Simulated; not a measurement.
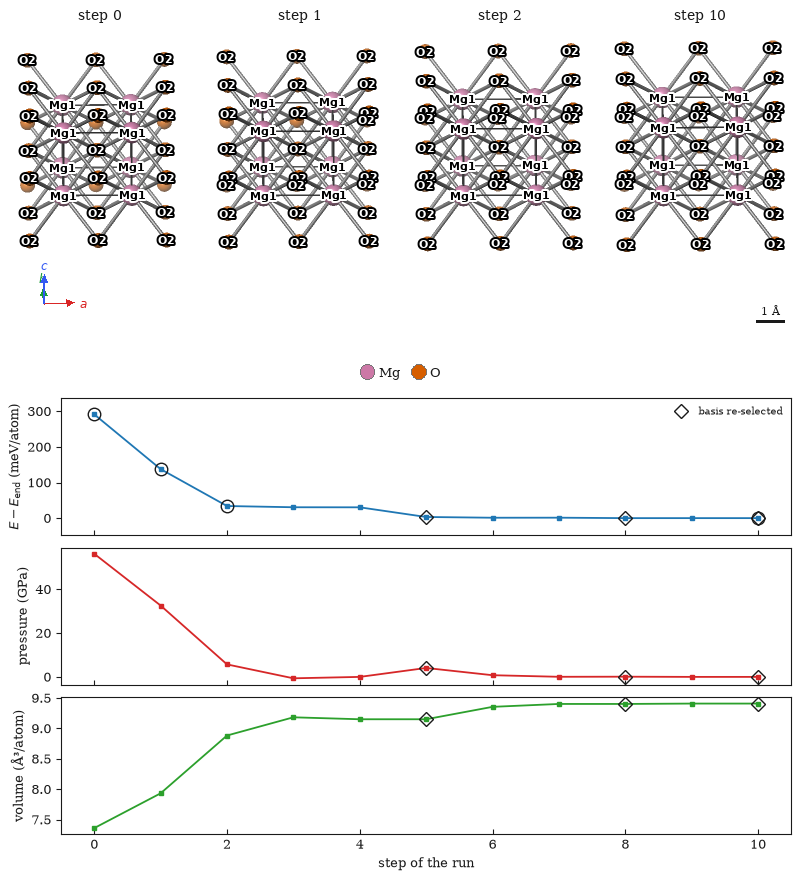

Frames of a relaxation of solid MgO (built on the CsCl type), marked on the history of the run. The picture is a ball-and-stick view of the cell of the calculation, seen from a free direction.

These are results of DFT, PBE, plane waves, PAW, not measurements.

Input file:
```yaml
crystal:
  lattice:
    - [2.450827644, 0.0, 0.0]
    - [0.0, 2.450827644, 0.0]
    - [0.0, 0.0, 2.450827644]
  atoms:
    - { symbol: Mg, position: [0.0, 0.0, 0.0] }
    - { symbol: O, position: [0.5, 0.5, 0.5] }
kpoints:
  mp_grid: { grid: [10, 10, 10] }
hamiltonian:
  xc: pbe
scf:
  occupations: { method: fermi_dirac, width: 0.02 }
relax:
  f_tol: 0.005
  cell: {}
output:
  write_density: true
  write_potential: true
  elf: true
  volumetric_format: npy
```

Run as
```bash
dft run input.yaml --threads 2 --pin off --max-ram 2211MiB --backend cpu --events-out ev --progress --plain --runs-dir out
```

What happens along the run?

The atoms keep their places relative to the cell (all moves are under 0.005 Å). The drawn cell changes as follows: a = b = c 2.451 → 2.660 Å (+8.5 %); the volume changes by +27.8 %. Near-neighbour distances that change, for instance: Mg1–Mg1 2.451 → 2.660 Å, Mg1–O2 2.122 → 2.303 Å. The space group stays Pm-3m (No. 221). Over 7 accepted moves (10 points after the start) the energy falls by 291 meV per atom. All forces vanish by symmetry, so only the cell relaxes. The pressure goes from 56.19 to 0.00 GPa. The SCF was repeated 3 times at an unchanged geometry on a basis and grid sized afresh for the cell, which shifted the energy by 27.1 meV per atom at most. The run took 3.8 s on 2 threads of Intel(R) Xeon(R) 6975P-C (Granite Rapids) (shared host), peak memory 0.34 GiB. Energy changes below include the shifts from bases selected anew. From step 0 to 1: volume +7.8 %, energy −154 meV per atom. From step 1 to 2: volume +12.0 %, energy −104 meV per atom. From step 2 to 10: volume +5.9 %, energy −34.0 meV per atom.

```json
{"step": "0", "E − E(0), meV/atom": "0.00", "pressure, GPa": "56.19", "volume, Å³/atom": "7.361", "note": ""}
{"step": "1", "E − E(0), meV/atom": "-153.70", "pressure, GPa": "32.57", "volume, Å³/atom": "7.933", "note": ""}
{"step": "2", "E − E(0), meV/atom": "-257.36", "pressure, GPa": "5.71", "volume, Å³/atom": "8.883", "note": ""}
{"step": "3", "E − E(0), meV/atom": "-260.83", "pressure, GPa": "-0.64", "volume, Å³/atom": "9.183", "note": ""}
{"step": "4", "E − E(0), meV/atom": "-261.01", "pressure, GPa": "0.00", "volume, Å³/atom": "9.151", "note": ""}
{"step": "5", "E − E(0), meV/atom": "-288.14", "pressure, GPa": "4.08", "volume, Å³/atom": "9.151", "note": "same geometry, new basis"}
{"step": "6", "E − E(0), meV/atom": "-290.23", "pressure, GPa": "0.77", "volume, Å³/atom": "9.355", "note": ""}
{"step": "7", "E − E(0), meV/atom": "-290.11", "pressure, GPa": "0.05", "volume, Å³/atom": "9.402", "note": ""}
{"step": "8", "E − E(0), meV/atom": "-291.37", "pressure, GPa": "0.09", "volume, Å³/atom": "9.402", "note": "same geometry, new basis"}
{"step": "9", "E − E(0), meV/atom": "-291.34", "pressure, GPa": "0.00", "volume, Å³/atom": "9.409", "note": ""}
{"step": "10", "E − E(0), meV/atom": "-291.34", "pressure, GPa": "0.00", "volume, Å³/atom": "9.409", "note": "same geometry, new basis"}
```
